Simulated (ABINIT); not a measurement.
**Geometry relaxation, with input and output: C (part 1 of 3)**

- system: C (3 atoms in the cell)
- method: Kohn-Sham DFT of a periodic cell, WC, PseudoDojo NC SR PBEsol v0.4.1 standard, no spin polarisation (ABINIT 10.8.3)

The structure was built on a prototype by a generator; it need not be a known phase.

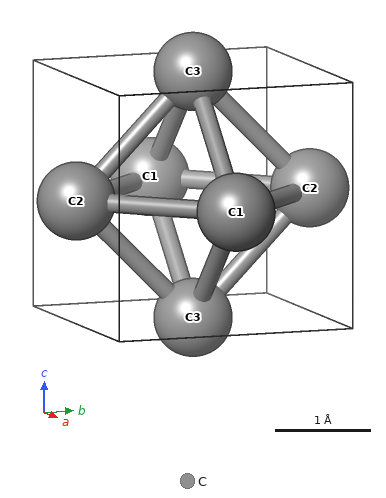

*The structure as given in the input (ball-and-stick view of the cell of the calculation, seen slightly off an axis; atoms are numbered from 1 in the order of the input). An atom can appear more than once, as a periodic image.*

Near neighbours in the periodic cell (some may lie outside the picture): C has 8 C at 1.85 Å.

Input:
```
pp_dirpath "./"
pseudos "C.upf"

acell 2.61972 2.61972 2.61972 Angstrom
rprim
     1.0000000000     0.0000000000     0.0000000000
     0.0000000000     1.0000000000     0.0000000000
     0.0000000000     0.0000000000     1.0000000000
ntypat 1
znucl 6
natom 3
typat 1 1 1
chkprim 0
chksymtnons 0
tolsym 1.0e-6
xred
            0.0            1/2            1/2
            1/2            0.0            1/2
            1/2            1/2            0.0

ecut 41.0
ecutsm 0.5

kptopt 1
ngkpt 8 8 8
nshiftk 1
shiftk 0.0 0.0 0.0

ixc 23

nband 10
occopt 3
tsmear 0.00183747

nstep 80
tolvrs 1.0e-12

iomode 3
prteig 0
prtebands 0
prtwf 0
prtden 0

ionmov 2
optcell 2
ntime 50
tolmxf 2.0e-5
dilatmx 1.08
```

Run on 1 thread of Intel Xeon (Sapphire Rapids), 32 GiB of memory available, shared host.

Command:
```bash
abinit run.abi > log 2>&1
```

Log:
```
.Version 10.8.3 of ABINIT
 Symmetries : space group Pm -3 m (#221); Bravais cP (primitive cubic)
================================================================================
 Values of the parameters that define the memory need of the present run
     intxc =       0    ionmov =       2      iscf =       7    lmnmax =       4
     lnmax =       4     mgfft =      32  mpssoang =       2    mqgrid =    3001
     natom =       3  nloc_mem =       1    nspden =       1   nspinor =       1
    nsppol =       1      nsym =      48    n1xccc =    2501    ntypat =       1
    occopt =       3   xclevel =       2
       mpw =        1936          nfft =       32768          nkpt =          35
================================================================================
================================================================================

--------------------------------------------------------------------------------
------------- Echo of variables that govern the present computation ------------
--------------------------------------------------------------------------------
 -outvars: echo values of preprocessed input variables --------
            acell      4.9505533266E+00  4.9505533266E+00  4.9505533266E+00 Bohr
              amu      1.20110000E+01
          chkprim           0
      chksymtnons           0
          dilatmx      1.08000000E+00
             ecut      4.10000000E+01 Hartree
           ecutsm      5.00000000E-01 Hartree
           ionmov           2
              ixc          23
         kptrlatt        8    0    0      0    8    0      0    0    8
          kptrlen      3.96044266E+01
            natom           3
            nband          10
            ngfft          32      32      32
             nkpt          35
            nstep          80
             nsym          48
            ntime          50
           ntypat           1
           occopt           3
          optcell           2
           prtden           0
        prtebands           0
           prteig           0
            prtwf           0
          spgroup         221
           tolmxf      2.00000000E-05
           tolsym      1.00000000E-06
           tolvrs      1.00000000E-12
           tsmear      1.83747000E-03 Hartree
            typat      1  1  1
           xangst      0.0000000000E+00  1.3098600000E+00  1.3098600000E+00
                       1.3098600000E+00  0.0000000000E+00  1.3098600000E+00
                       1.3098600000E+00  1.3098600000E+00  0.0000000000E+00
            xcart      0.0000000000E+00  2.4752766633E+00  2.4752766633E+00
                       2.4752766633E+00  0.0000000000E+00  2.4752766633E+00
                       2.4752766633E+00  2.4752766633E+00  0.0000000000E+00
             xred      0.0000000000E+00  5.0000000000E-01  5.0000000000E-01
                       5.0000000000E-01  0.0000000000E+00  5.0000000000E-01
                       5.0000000000E-01  5.0000000000E-01  0.0000000000E+00
            znucl        6.00000

================================================================================

 chkinp: Checking input parameters for consistency.

================================================================================
== DATASET  1 ==================================================================

--- !DatasetInfo
iteration_state: {dtset: 1, }
dimensions: {natom: 3, nkpt: 35, mband: 10, nsppol: 1, nspinor: 1, nspden: 1, mpw: 1936, }
cutoff_energies: {ecut:  41.0, pawecutdg:  -1.0, }
electrons: {nelect:   1.20000000E+01, charge:   0.00000000E+00, occopt:   3.00000000E+00, tsmear:   1.83747000E-03, }
meta: {optdriver: 0, ionmov: 2, optcell: 2, iscf: 7, paral_kgb: 0, }
...

 Exchange-correlation functional for the present dataset will be:
  GGA: Wu Cohen functional - ixc=23
  Z. Wu and R. E. Cohen, PRB 73, 235116 (2006)

 Real(R)+Recip(G) space primitive vectors, cartesian coordinates (Bohr,Bohr^-1):
 R(1)=  4.9505533  0.0000000  0.0000000  G(1)=  0.2019976  0.0000000  0.0000000
 R(2)=  0.0000000  4.9505533  0.0000000  G(2)=  0.0000000  0.2019976  0.0000000
 R(3)=  0.0000000  0.0000000  4.9505533  G(3)=  0.0000000  0.0000000  0.2019976
 Unit cell volume ucvol=  1.2132805E+02 bohr^3
 Angles (23,13,12)=  9.00000000E+01  9.00000000E+01  9.00000000E+01 degrees

 getcut: wavevector=  0.0000  0.0000  0.0000  ngfft=  32  32  32
         ecut(hartree)=     47.822   => boxcut(ratio)=   2.07642

--- Pseudopotential description ------------------------------------------------
- pspini: atom type   1  psp file is ./C.upf
   6.00000   4.00000  180301                  znucl, zion, pspdat
12 -116133 1 -1 1248                          pspcod,pspxc,lmax,lloc,mmax
     nproj     2     2

   1.56567327E+02                                ecore*ucvol(ha*bohr**3)
--------------------------------------------------------------------------------

================================================================================

=== [ionmov= 2] Broyden-Fletcher-Goldfarb-Shanno method (forces)
================================================================================

--- Iteration: ( 1/50) Internal Cycle: (1/1)
--------------------------------------------------------------------------------

---SELF-CONSISTENT-FIELD CONVERGENCE--------------------------------------------

--- !BeginCycle
iteration_state: {dtset: 1, itime: 1, icycle: 1, }
solver: {iscf: 7, nstep: 80, nline: 4, wfoptalg: 0, }
tolerances: {tolvrs: 1.00E-12, }
...

     iter   Etot(hartree)      deltaE(h)  residm     vres2
 ETOT  1  -17.639399899566    -1.764E+01 1.036E-01 4.924E+00
 ETOT  2  -17.654118627780    -1.472E-02 7.140E-02 5.089E-02
 ETOT  3  -17.654125800053    -7.172E-06 2.160E-03 1.592E-03
 ETOT  4  -17.654125888346    -8.829E-08 4.776E-03 4.065E-05
 ETOT  5  -17.654125891412    -3.065E-09 1.320E-03 3.790E-08
 ETOT  6  -17.654125891423    -1.143E-11 4.380E-03 1.578E-10
 ETOT  7  -17.654125891423     2.416E-13 1.063E-03 7.109E-13

 At SCF step    7       vres2   =  7.11E-13 < tolvrs=  1.00E-12 =>converged.

 Cartesian components of stress tensor (hartree/bohr^3)
  sigma(1 1)= -7.03221948E-05  sigma(3 2)=  0.00000000E+00
  sigma(2 2)= -7.03221948E-05  sigma(3 1)=  0.00000000E+00
  sigma(3 3)= -7.03221948E-05  sigma(2 1)=  0.00000000E+00

--- !ResultsGS
iteration_state: {dtset: 1, itime: 1, icycle: 1, }
comment   : Summary of ground state results
lattice_vectors:
- [  4.9505533,   0.0000000,   0.0000000, ]
- [  0.0000000,   4.9505533,   0.0000000, ]
- [  0.0000000,   0.0000000,   4.9505533, ]
lattice_lengths: [   4.95055,    4.95055,    4.95055, ]
lattice_angles: [ 90.000,  90.000,  90.000, ] # degrees, (23, 13, 12)
lattice_volume:   1.2132805E+02
convergence: {deltae:  2.416E-13, res2:  7.109E-13, residm:  1.063E-03, diffor: null, }
etotal    :  -1.76541259E+01
entropy   :   0.00000000E+00
fermie    :   4.16691529E-01
cartesian_stress_tensor: # hartree/bohr^3
- [ -7.03221948E-05,   0.00000000E+00,   0.00000000E+00, ]
- [  0.00000000E+00,  -7.03221948E-05,   0.00000000E+00, ]
- [  0.00000000E+00,   0.00000000E+00,  -7.03221948E-05, ]
pressure_GPa:   2.0690E+00
xred      :
- [  0.0000E+00,   5.0000E-01,   5.0000E-01,  C]
- [  5.0000E-01,   0.0000E+00,   5.0000E-01,  C]
- [  5.0000E-01,   5.0000E-01,   0.0000E+00,  C]
cartesian_forces: # hartree/bohr
- [ -0.00000000E+00,  -0.00000000E+00,  -0.00000000E+00, ]
- [ -0.00000000E+00,  -0.00000000E+00,  -0.00000000E+00, ]
- [ -0.00000000E+00,  -0.00000000E+00,  -0.00000000E+00, ]
force_length_stats: {min:   0.00000000E+00, max:   0.00000000E+00, mean:   0.00000000E+00, }
...

 Integrated electronic density in atomic spheres:
 ------------------------------------------------
 Atom  Sphere_radius  Integrated_density
    1        2.00000          3.96269381
    2        2.00000          3.96269381
    3        2.00000          3.96269381

---OUTPUT-----------------------------------------------------------------------

 Cartesian coordinates (xcart) [bohr]
  0.00000000000000E+00  2.47527666328157E+00  2.47527666328157E+00
  2.47527666328157E+00  0.00000000000000E+00  2.47527666328157E+00
  2.47527666328157E+00  2.47527666328157E+00  0.00000000000000E+00
 Reduced coordinates (xred)
  0.00000000000000E+00  5.00000000000000E-01  5.00000000000000E-01
  5.00000000000000E-01  0.00000000000000E+00  5.00000000000000E-01
  5.00000000000000E-01  5.00000000000000E-01  0.00000000000000E+00
 Cartesian forces (fcart) [Ha/bohr]; max,rms= 0.00000E+00 0.00000E+00 (free atoms)
 -0.00000000000000E+00 -0.00000000000000E+00 -0.00000000000000E+00
 -0.00000000000000E+00 -0.00000000000000E+00 -0.00000000000000E+00
 -0.00000000000000E+00 -0.00000000000000E+00 -0.00000000000000E+00
 Gradient of E wrt nuclear positions in reduced coordinates (gred)
  0.00000000000000E+00  0.00000000000000E+00  0.00000000000000E+00
  0.00000000000000E+00  0.00000000000000E+00  0.00000000000000E+00
  0.00000000000000E+00  0.00000000000000E+00  0.00000000000000E+00
 Scale of Primitive Cell (acell) [bohr]
  4.95055332656313E+00  4.95055332656313E+00  4.95055332656313E+00
 Real space primitive translations (rprimd) [bohr]
  4.95055332656313E+00  0.00000000000000E+00  0.00000000000000E+00
  0.00000000000000E+00  4.95055332656313E+00  0.00000000000000E+00
  0.00000000000000E+00  0.00000000000000E+00  4.95055332656313E+00
 Unitary Cell Volume (ucvol) [Bohr^3]=  1.21328053199138E+02
 Angles (23,13,12)= [degrees]
  9.00000000000000E+01  9.00000000000000E+01  9.00000000000000E+01
 Lengths [Bohr]
  4.95055332656313E+00  4.95055332656313E+00  4.95055332656313E+00
 Stress tensor in cartesian coordinates (strten) [Ha/bohr^3]
 -7.03221947927629E-05  0.00000000000000E+00  0.00000000000000E+00
  0.00000000000000E+00 -7.03221947927577E-05  0.00000000000000E+00
  0.00000000000000E+00  0.00000000000000E+00 -7.03221947927490E-05
 Total energy (etotal) [Ha]= -1.76541258914228E+01

--- Iteration: ( 2/50) Internal Cycle: (1/1)
--------------------------------------------------------------------------------

---SELF-CONSISTENT-FIELD CONVERGENCE--------------------------------------------

--- !BeginCycle
iteration_state: {dtset: 1, itime: 2, icycle: 1, }
solver: {iscf: 7, nstep: 80, nline: 4, wfoptalg: 0, }
tolerances: {tolvrs: 1.00E-12, }
...

     iter   Etot(hartree)      deltaE(h)  residm     vres2
 ETOT  1  -17.654158433733    -1.765E+01 7.025E-04 9.923E-02
 ETOT  2  -17.654168801195    -1.037E-05 4.556E-04 1.228E-03
 ETOT  3  -17.654168867071    -6.588E-08 1.936E-04 6.400E-05
 ETOT  4  -17.654168870741    -3.670E-09 3.125E-04 7.925E-08
 ETOT  5  -17.654168870745    -4.441E-12 1.412E-04 9.709E-11
 ETOT  6  -17.654168870745     1.137E-13 2.355E-04 9.560E-14

 At SCF step    6       vres2   =  9.56E-14 < tolvrs=  1.00E-12 =>converged.

 Cartesian components of stress tensor (hartree/bohr^3)
  sigma(1 1)= -4.03212770E-05  sigma(3 2)=  0.00000000E+00
  sigma(2 2)= -4.03212770E-05  sigma(3 1)=  0.00000000E+00
  sigma(3 3)= -4.03212770E-05  sigma(2 1)=  0.00000000E+00

--- !ResultsGS
iteration_state: {dtset: 1, itime: 2, icycle: 1, }
comment   : Summary of ground state results
lattice_vectors:
- [  4.9609973,   0.0000000,   0.0000000, ]
- [  0.0000000,   4.9609973,   0.0000000, ]
- [  0.0000000,   0.0000000,   4.9609973, ]
lattice_lengths: [   4.96100,    4.96100,    4.96100, ]
lattice_angles: [ 90.000,  90.000,  90.000, ] # degrees, (23, 13, 12)
lattice_volume:   1.2209756E+02
convergence: {deltae:  1.137E-13, res2:  9.560E-14, residm:  2.355E-04, diffor: null, }
etotal    :  -1.76541689E+01
entropy   :   0.00000000E+00
fermie    :   4.12362027E-01
cartesian_stress_tensor: # hartree/bohr^3
- [ -4.03212770E-05,   0.00000000E+00,   0.00000000E+00, ]
- [  0.00000000E+00,  -4.03212770E-05,   0.00000000E+00, ]
- [  0.00000000E+00,   0.00000000E+00,  -4.03212770E-05, ]
pressure_GPa:   1.1863E+00
xred      :
- [  0.0000E+00,   5.0000E-01,   5.0000E-01,  C]
- [  5.0000E-01,   0.0000E+00,   5.0000E-01,  C]
- [  5.0000E-01,   5.0000E-01,   0.0000E+00,  C]
cartesian_forces: # hartree/bohr
- [ -0.00000000E+00,  -0.00000000E+00,  -0.00000000E+00, ]
- [ -0.00000000E+00,  -0.00000000E+00,  -0.00000000E+00, ]
- [ -0.00000000E+00,  -0.00000000E+00,  -0.00000000E+00, ]
force_length_stats: {min:   0.00000000E+00, max:   0.00000000E+00, mean:   0.00000000E+00, }
...

 Integrated electronic density in atomic spheres:
 ------------------------------------------------
 Atom  Sphere_radius  Integrated_density
    1        2.00000          3.96322912
    2        2.00000          3.96322912
    3        2.00000          3.96322912

---OUTPUT-----------------------------------------------------------------------

 Cartesian coordinates (xcart) [bohr]
  0.00000000000000E+00  2.48049866991200E+00  2.48049866991200E+00
  2.48049866991200E+00  0.00000000000000E+00  2.48049866991200E+00
  2.48049866991200E+00  2.48049866991200E+00  0.00000000000000E+00
 Reduced coordinates (xred)
  0.00000000000000E+00  5.00000000000000E-01  5.00000000000000E-01
  5.00000000000000E-01  0.00000000000000E+00  5.00000000000000E-01
  5.00000000000000E-01  5.00000000000000E-01  0.00000000000000E+00
 Cartesian forces (fcart) [Ha/bohr]; max,rms= 0.00000E+00 0.00000E+00 (free atoms)
 -0.00000000000000E+00 -0.00000000000000E+00 -0.00000000000000E+00
 -0.00000000000000E+00 -0.00000000000000E+00 -0.00000000000000E+00
 -0.00000000000000E+00 -0.00000000000000E+00 -0.00000000000000E+00
 Gradient of E wrt nuclear positions in reduced coordinates (gred)
  0.00000000000000E+00  0.00000000000000E+00  0.00000000000000E+00
  0.00000000000000E+00  0.00000000000000E+00  0.00000000000000E+00
  0.00000000000000E+00  0.00000000000000E+00  0.00000000000000E+00
 Scale of Primitive Cell (acell) [bohr]
  4.96099733982401E+00  4.96099733982401E+00  4.96099733982401E+00
 Real space primitive translations (rprimd) [bohr]
  4.96099733982401E+00  0.00000000000000E+00  0.00000000000000E+00
  0.00000000000000E+00  4.96099733982401E+00  0.00000000000000E+00
  0.00000000000000E+00  0.00000000000000E+00  4.96099733982401E+00
 Unitary Cell Volume (ucvol) [Bohr^3]=  1.22097559268174E+02
 Angles (23,13,12)= [degrees]
  9.00000000000000E+01  9.00000000000000E+01  9.00000000000000E+01
 Lengths [Bohr]
  4.96099733982401E+00  4.96099733982401E+00  4.96099733982401E+00
 Stress tensor in cartesian coordinates (strten) [Ha/bohr^3]
 -4.03212769877516E-05  0.00000000000000E+00  0.00000000000000E+00
  0.00000000000000E+00 -4.03212769877412E-05  0.00000000000000E+00
  0.00000000000000E+00  0.00000000000000E+00 -4.03212769877377E-05
 Total energy (etotal) [Ha]= -1.76541688707454E+01

 Difference of energy with previous step (new-old):
           Absolute (Ha)=-4.29793E-05
           Relative     =-2.43452E-06

--- Iteration: ( 3/50) Internal Cycle: (1/1)
--------------------------------------------------------------------------------

---SELF-CONSISTENT-FIELD CONVERGENCE--------------------------------------------

--- !BeginCycle
iteration_state: {dtset: 1, itime: 3, icycle: 1, }
solver: {iscf: 7, nstep: 80, nline: 4, wfoptalg: 0, }
tolerances: {tolvrs: 1.00E-12, }
...

     iter   Etot(hartree)      deltaE(h)  residm     vres2
 ETOT  1  -17.654165517399    -1.765E+01 1.825E-04 1.872E-01
 ETOT  2  -17.654185107333    -1.959E-05 1.540E-04 2.391E-03
 ETOT  3  -17.654185235408    -1.281E-07 7.349E-05 1.218E-04
 ETOT  4  -17.654185242386    -6.978E-09 1.243E-04 1.510E-07
 ETOT  5  -17.654185242394    -8.477E-12 5.908E-05 2.002E-10
 ETOT  6  -17.654185242395    -4.405E-13 9.896E-05 2.018E-13

 At SCF step    6       vres2   =  2.02E-13 < tolvrs=  1.00E-12 =>converged.

 Cartesian components of stress tensor (hartree/bohr^3)
  sigma(1 1)=  1.05772737E-05  sigma(3 2)=  0.00000000E+00
  sigma(2 2)=  1.05772737E-05  sigma(3 1)=  0.00000000E+00
  sigma(3 3)=  1.05772737E-05  sigma(2 1)=  0.00000000E+00
```

The WC cell relaxation behind this (3 atoms in its input) took 38 s on one thread of Intel Xeon Platinum 8488C (Sapphire Rapids). The machine was shared with other jobs.
